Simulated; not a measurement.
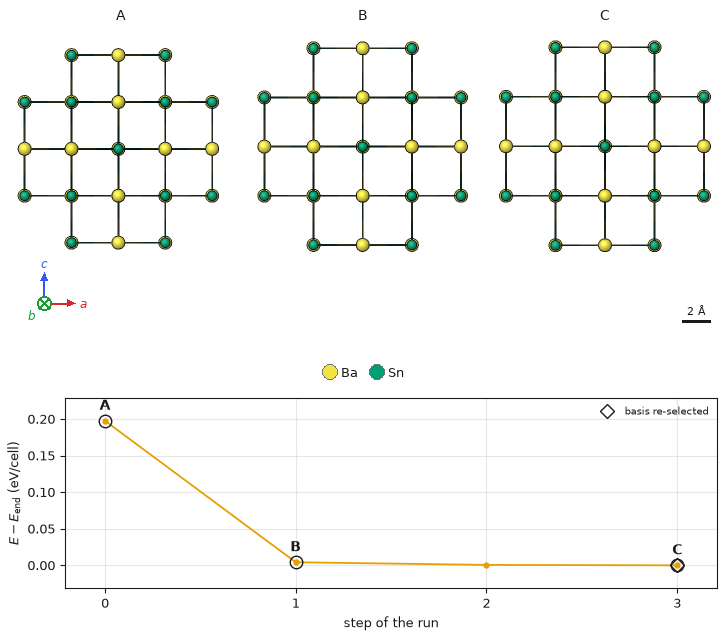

Frames of a relaxation of crystalline BaSn (built on the rock salt_225 type) (coarse preliminary run), marked on the history of the run. The picture is a ball-and-stick view of the conventional cell (4 times the calculation's cell), seen along the b axis. Lengths and directions refer to the drawn axes.

Case: rock salt type (Fm-3m, No. 225).

Theory: DFT PBE, scalar-relativistic, plane waves, PAW. (plane-wave cutoff 420 eV; k-point mesh 4 × 4 × 4; occupations gaussian; smearing width 0.1 eV; no spin polarisation; cell and atoms relaxed; force threshold 0.04 eV/Å; at most 70 steps)

What happens along the run?

Answer. The atoms keep their places relative to the cell (all moves are under 0.005 Å). The drawn cell changes as follows: a = b = c 6.775 → 7.150 Å (+5.5 %); the volume changes by +17.6 %. Near-neighbour distances that change, for instance: Ba–Sn 3.387 → 3.575 Å. The space group stays Fm-3m (No. 225). The energy falls by 0.197 eV per cell of the calculation in 2 accepted moves (3 points after the start). All forces vanish by symmetry, so only the cell relaxes. The pressure goes from 5.18 to 0.13 GPa. The SCF was repeated once at an unchanged geometry on a basis and grid sized afresh for the cell, which shifted the energy by 0.6 meV per cell of the calculation at most. The run took 4.1 s on 1 thread of Arm Neoverse V2 (shared host), peak memory 0.33 GiB. Energy changes below include the shifts from bases selected anew. From step 0 to 1: volume +15.3 %, energy −0.193 eV per cell of the calculation. From step 1 to 3: volume +1.9 %, energy −4.2 meV per cell of the calculation.

| step | E − E(0), meV/atom | pressure, GPa | volume, Å³/atom | note |
| --- | --- | --- | --- | --- |
| 0 | 0.00 | 5.18 | 38.872 |  |
| 1 | -96.63 | 0.57 | 44.838 |  |
| 2 | -98.44 | 0.13 | 45.700 |  |
| 3 | -98.74 | 0.13 | 45.700 | same geometry, new basis |
